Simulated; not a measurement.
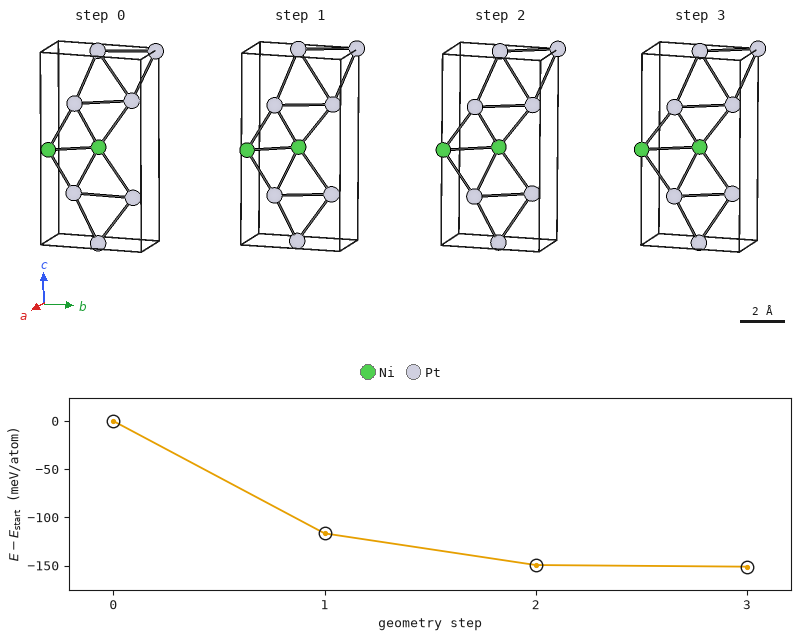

Frames of a relaxation of a crystal of NiPt₃ (a generated structure, set up in P1) (coarse preliminary run), marked on the history of the run. A ball-and-stick model of the cell of the calculation, seen slightly off an axis.

Computed with DFT PBE, scalar-relativistic, plane waves, PAW.

The input:
```yaml
crystal:
  lattice:
    - [2.7107745072, -0.0238044266, 0.010858109]
    - [-0.0412304764, 4.8329765855, -0.0300969725]
    - [0.0357239969, -0.0571699788, 9.079069964]
  atoms:
    - { symbol: Ni, position: [-0.0159943075, 0.0734180227, 0.4952788588], spin: 1.01 }
    - { symbol: Ni, position: [0.4838374306, 0.4857253016, 0.4956042615], spin: 1.01 }
    - { symbol: Pt, position: [0.0851545641, -0.0144518447, -0.0100983801], spin: 0.19 }
    - { symbol: Pt, position: [0.5227996031, 0.485178549, -0.0013997033], spin: 0.19 }
    - { symbol: Pt, position: [-0.0165423053, 0.3249423306, 0.2805792911], spin: 0.29 }
    - { symbol: Pt, position: [0.5629662283, 0.8414239117, 0.2510203387], spin: 0.29 }
    - { symbol: Pt, position: [-0.0825044299, 0.324267638, 0.7412541757], spin: 0.29 }
    - { symbol: Pt, position: [0.4602832166, 0.8128294244, 0.7477611575], spin: 0.29 }
basis:
  ecutwfc: 420
kpoints:
  mp_grid: { grid: [8, 6, 4] }
hamiltonian:
  xc: pbe
scf:
  occupations: { method: gaussian, width: 0.2 }
  lower_state_search: "off"
output:
  forces: true
  stress: true
  eigenvalues: true
  populations: true
magnetization:
  spin_polarized: true
relax:
  adjacent_minimum: "off"
  f_tol: 0.025
  max_steps: 60
  cell: { stress_tol: 0.25 }
```

Run as
```bash
dft run input.yaml --threads 4 --pin off --max-ram 8192MiB --backend cpu --events-out ev --progress --plain --runs-dir out
```

### What happens along the run?

The run was cut off at its time limit before it had confirmed the relaxation, so the last structure need not be the relaxed one. Ni1 moves most relative to the cell: 0.35 Å roughly along [1 −3 0]. Largest moves by element: Ni 0.35 Å, Pt 0.26 Å. The volume changes by −0.4 %, with a 2.711 → 2.761 Å (+1.9 %), b 4.833 → 4.750 Å (−1.7 %), c 9.079 → 9.035 Å (−0.5 %), α 90.7° → 90.0°, β 89.5° → 90.0°, γ 91.0° → 90.0°. Some distances before and after: Ni1–Ni2 3.168 → 2.753 Å, Ni1–Ni2 (another image) 3.126 → 2.751 Å, Ni1–Ni2 (another image) 2.390 → 2.743 Å, Pt3–Pt8 2.552 → 2.891 Å. Within 0.06 Å the space group is P1 at the start and P-6m2 at the end; at a tighter tolerance small leftover displacements or strains of the cell lower it. The energy falls by 151 meV per atom in 3 geometry steps. Largest force component: 2.8 eV/Å at the start, 0.02 eV/Å at the end. The pressure goes from 5.96 to −0.85 GPa. Cost: 8.9 min on 4 threads of Arm Neoverse V1, with other jobs on the host, peak memory 1.6 GiB. From step 0 to 1: Pt8 moves most (0.19 Å), volume −0.2 %, energy −117 meV per atom. From step 1 to 2: Ni1 moves most (0.20 Å), volume −1.0 %, energy −32.9 meV per atom. From step 2 to 3: Ni1 moves most (0.07 Å), volume +0.8 %, energy −1.7 meV per atom.
